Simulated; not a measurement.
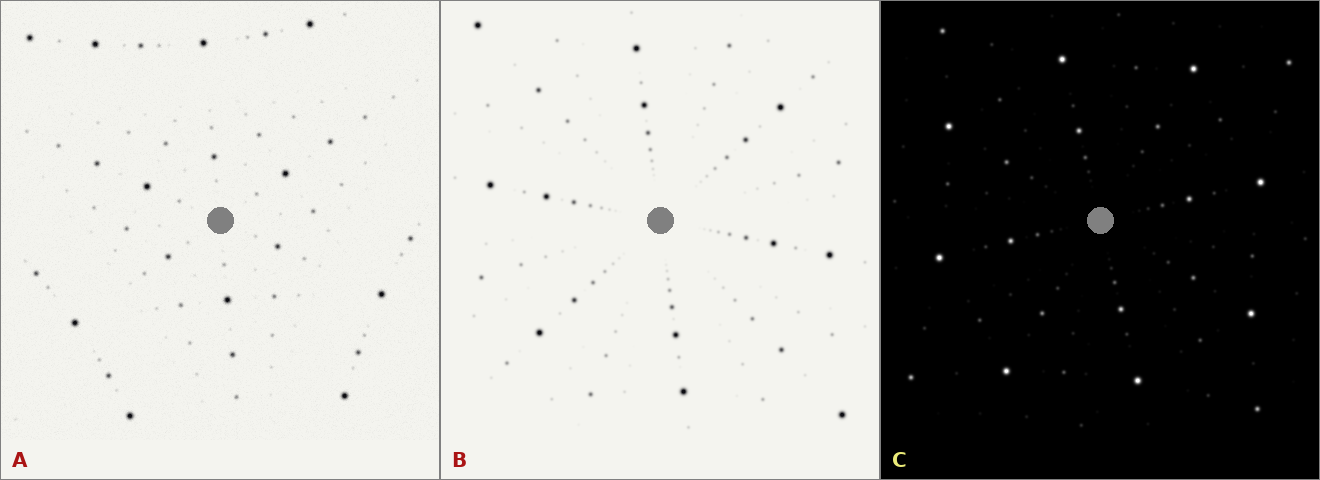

Simulated back-reflection Laue patterns (white X-rays, 0.45 to 2.2 Å, flat plate covering ±45° about the beam, kinematic intensities, seen from the source). Crystal: Tc, space group Im-3m (No. 229), a = 3.080 Å. Structure: the input geometry of an electronic-structure calculation (not necessarily at equilibrium); the starting structure was generated, so it need not be a known form of this composition.

```
Tc
1.0
     3.08036    0.00000    0.00000
     0.00000    3.08036    0.00000
     0.00000    0.00000    3.08036
Tc
2
Direct
  0.00000 0.00000 0.00000
  0.50000 0.50000 0.50000
```

**The directions [001], [110], [111] point towards the source, in some order. Which is which?**

A: [111], symmetry 3m (a threefold axis with three mirror lines). B: [110], symmetry 2mm (a twofold axis with two mirror lines). C: [001], symmetry 4mm (a fourfold axis with mirror lines). The Laue class is m-3m.

Time and hardware: the PBE single point with spin-orbit coupling behind this needed 70 s of wall time on 4 threads (processor not recorded). Command: `dft run input.yaml --threads 4 --pin off --max-ram 8192MiB --backend cpu --events-out ev --progress --plain --runs-dir out`. The program was a development build.
